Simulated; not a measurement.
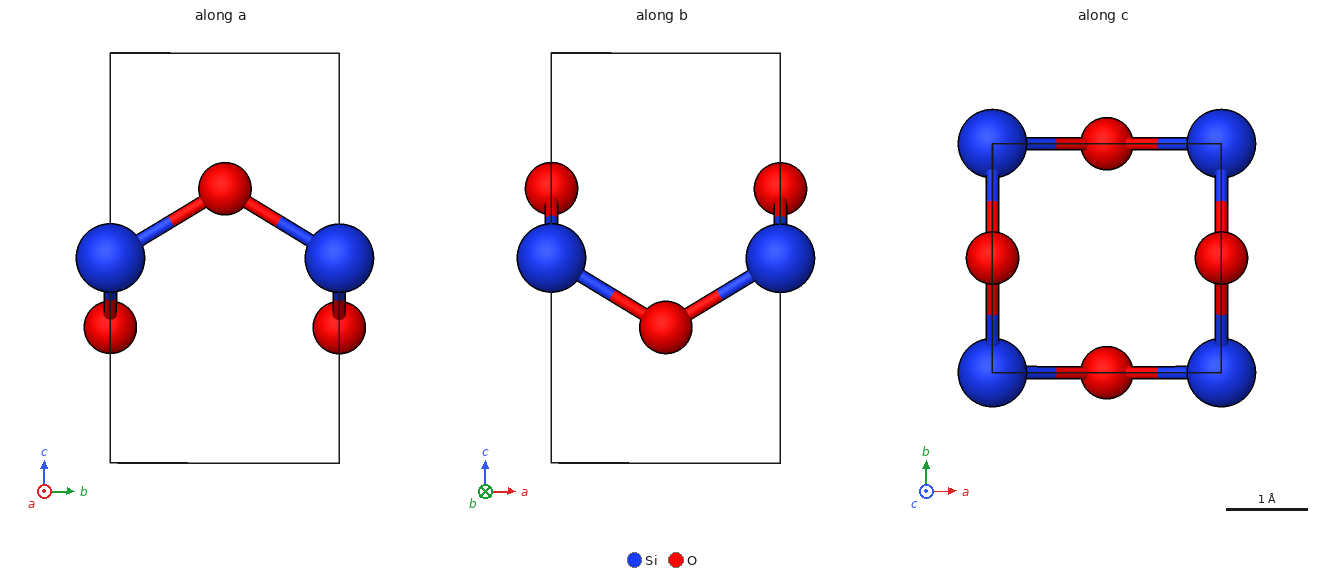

The image is a ball-and-stick drawing of a crystal, viewed along the a axis, along the b axis and along the c axis. One unit cell is framed, with atoms on its boundary repeated.

Lattice parameters: a = 2.8345 Å, b = 2.8345 Å, c = 5.0762 Å, α = 90.081°, β = 90.081°, γ = 89.999°.

Question: From the views, write a CIF in P1 with every atom of the cell, with free fractional coordinates to two decimals.

Answer:
```cif
data_structure
_symmetry_space_group_name_H-M 'P 1'
_symmetry_Int_Tables_number 1
_cell_length_a 2.8345
_cell_length_b 2.8345
_cell_length_c 5.0762
_cell_angle_alpha 90.081
_cell_angle_beta 90.081
_cell_angle_gamma 89.999
_cell_volume 40.78
loop_
_atom_site_label
_atom_site_type_symbol
_atom_site_fract_x
_atom_site_fract_y
_atom_site_fract_z
_atom_site_occupancy
Si1 Si 0.00 0.00 0.50 1
O1 O 0.00 0.50 0.67 1
O2 O 0.50 0.00 0.33 1
```

The cell started as a structure type filled with these elements by a generator (whether the compound takes this form wasn't checked). Atoms and cell were optimised with the program, DFT PBE, scalar-relativistic, plane waves, PAW.

The PBE cell relaxation behind this (3 atoms in its input) took 70 s of wall time on one thread of Intel Xeon Platinum 8488C (Sapphire Rapids), with a peak memory of 0.4 GiB. The command was `dft run input.yaml --threads 1 --pin off --max-ram 2048MiB --backend cpu --events-out ev --progress --plain --runs-dir out`. The host was shared, and the program was a development build.
